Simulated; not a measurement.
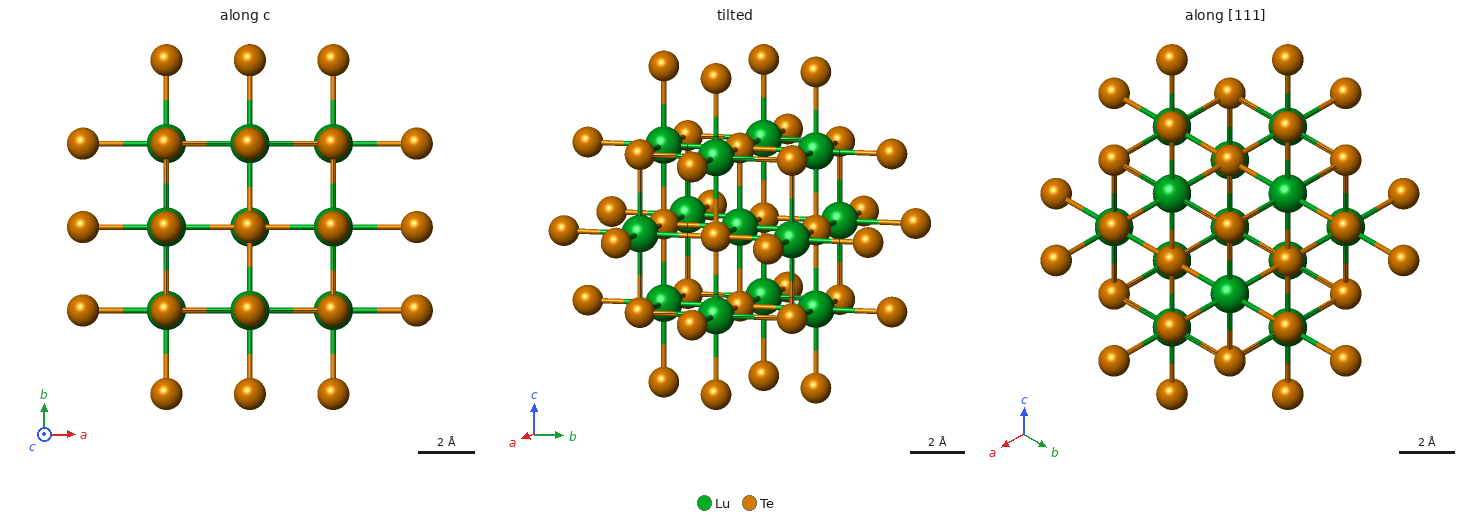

Ball-and-stick drawing of the structure, looking along the c axis, slightly off an axis and along [111]. Atoms at the boundary of the conventional unit cell (the box) are drawn once for each face, edge or corner they touch. Some neighbours outside the box are added.

The lattice constants are a = 6.01 Å, b = 6.01 Å, c = 6.01 Å, α = 90.00°, β = 90.00°, γ = 90.00°.

Treated as bonds: Lu–Te up to 3.79 Å (cut-off distances).

The composition is LuTe.

Q: What kind of lattice is this?

A: Face-centred cubic.

Q: To which atoms is each Lu bonded?

A: Each Lu has six Te in an octahedral arrangement at about 3.0 Å.

Q: What is the topology of the bonding, in broad terms?

A: The bonds build a three-dimensional framework.

The cell started as a structure type known for this compound. Earlier steps of the study, as a rule a relaxation of our own, may have changed the cell and positions, so they can lie some per cent off the listed ones. An electronic-structure calculation with the program was run on it.

Cost: a run of the PBEsol single point behind this (2 atoms in its input) took 1.3 s (wall time) on 4 threads of Arm Neoverse V2, with a peak memory of 0.4 GiB. The host was shared with other jobs. The program was a development build.
